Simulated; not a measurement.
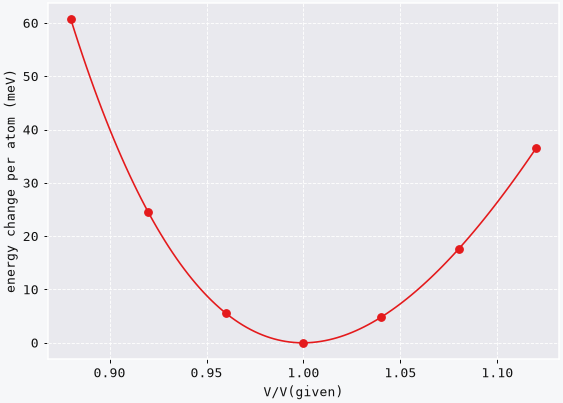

The figure shows the energy change per atom against V/V(given).

Computed with an electronic-structure code: plane-wave DFT, scalar-relativistic PAW made under PBE with cores redone for the functional, no dispersion; the given relaxed cell is scaled uniformly, energy at zero smearing counts from the unscaled cell, pressure at the given Fermi-Dirac smearing is positive in compression. Level: PBEsol, no spin polarisation.

**For which of these solids was it computed?**
A. Co, Fd-3m (No. 227), 14.3 Å³/atom
B. Tl, Im-3m (No. 229), 28.6 Å³/atom
C. Rh, P6_3/mmc (No. 194), 13.5 Å³/atom

B, Tl: energy change per atom from 0.00 meV to 60.73 meV, V0 28.59 Å³/atom, B0 36.1 GPa. The others give: Co, energy change per atom from 0 meV to 115 meV, V0 14.19 Å³/atom, B0 153 GPa; Rh, energy change per atom from 0 meV to 225 meV, V0 13.52 Å³/atom, B0 294 GPa.

For Co, limits of the calculation: held non-magnetic: a magnetic state may lie lower.

Cost: 21 timed runs behind this (PBEsol equation of state) needed 1.1 to 7.7 s of wall time each (median 1.6 s), on 2 threads of various Arm Neoverse and Intel Xeon processors. The hosts were shared, and the program was a development build.
